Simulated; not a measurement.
**Si₃N₄: density, localisation and related maps**

Input

```
crystal:
  lattice:
    - [4.13078, 0.0, 0.0]
    - [0.0, 4.13078, 0.0]
    - [0.0, 0.0, 4.13078]
  atoms:
    - { symbol: Si, position: [0.0, 0.0, 0.5] }
    - { symbol: Si, position: [0.5, 0.0, 0.0] }
    - { symbol: Si, position: [0.0, 0.5, 0.0] }
    - { symbol: "N", position: [0.23952, 0.23952, 0.76048] }
    - { symbol: "N", position: [0.76048, 0.76048, 0.76048] }
    - { symbol: "N", position: [0.23952, 0.76048, 0.23952] }
    - { symbol: "N", position: [0.76048, 0.23952, 0.23952] }
hamiltonian:
  xc: pbe
  pseudopotentials: { kind: paw }
kpoints:
  mp_grid: { grid: [7, 7, 7] }
scf:
  occupations: { method: fermi_dirac, width: 0.05 }
output:
  forces: true
  stress: true
  eigenvalues: true
  write_density: true
  write_potential: true
  elf: true
  volumetric_format: npy
```

Launched as:

```sh
dft run input.yaml --threads 4 --pin off --max-ram 11264MiB --backend cpu --events-out ev --progress --plain --runs-dir out
```

Below, planes, directions and counts refer to the conventional cell (a = 4.13 Å, b = 4.13 Å, c = 4.13 Å, α = 90.00°, β = 90.00°, γ = 90.00°).

Space group P-43m; a generated structure, not necessarily the stable one.

These are results of Kohn-Sham DFT of a periodic cell, PBE, built-in PAW, not measurements.

In a PAW calculation such maps are meaningful between the atoms, not at the nuclei.

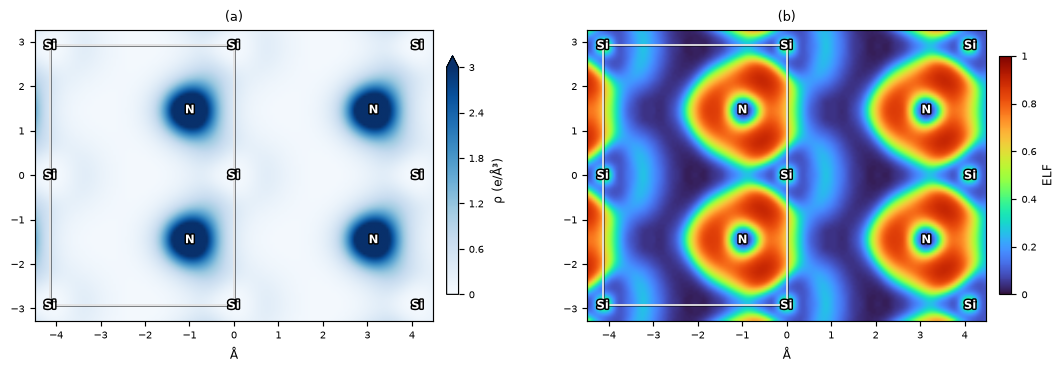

Figure 1. (a) valence charge density (pseudo); (b) ELF on the (011) plane of the conventional cell.

Interpret the plot.

- Atoms in the plane: Si and N.
- Si–N (1.77 Å): ρ at the midpoint is about 1 e/Å³; the ELF peaks at about 0.90 between the atoms, as expected for a polar covalent bond.
- Between the atoms the lowest density in this plane is 0.05 e/Å³.

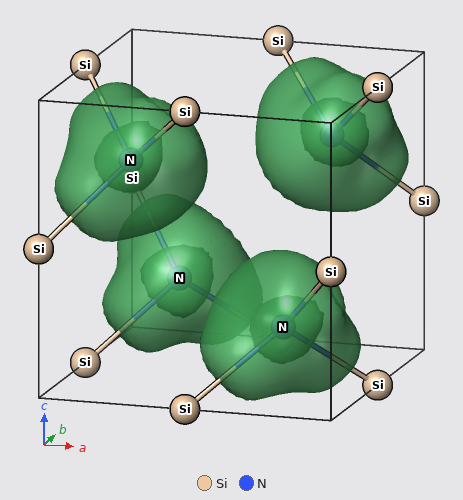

Figure 2. Isosurface of the ELF at 0.7 (green), seen slightly off an axis. Core shells and regions of very low density are left out. Sticks mark near contacts.

Where are the electrons localised?

The surface consists of four regions on N in which the atom's valence shell and bonds are merged, counted in one cell of 7 atoms. Regions shared between cells count once.

Does the calculation make it a metal, or give it a gap?

It is gapped, with a Kohn–Sham gap of 2.7 eV on the k-point mesh (the band edges may lie off the mesh, which would make the gap smaller).

The PBE single point behind this (7 atoms in its input) took 1.4 s of wall time on 4 threads of Arm Neoverse V1, with a peak memory of 0.32 GiB. The host was shared with other jobs. The program was a development build.
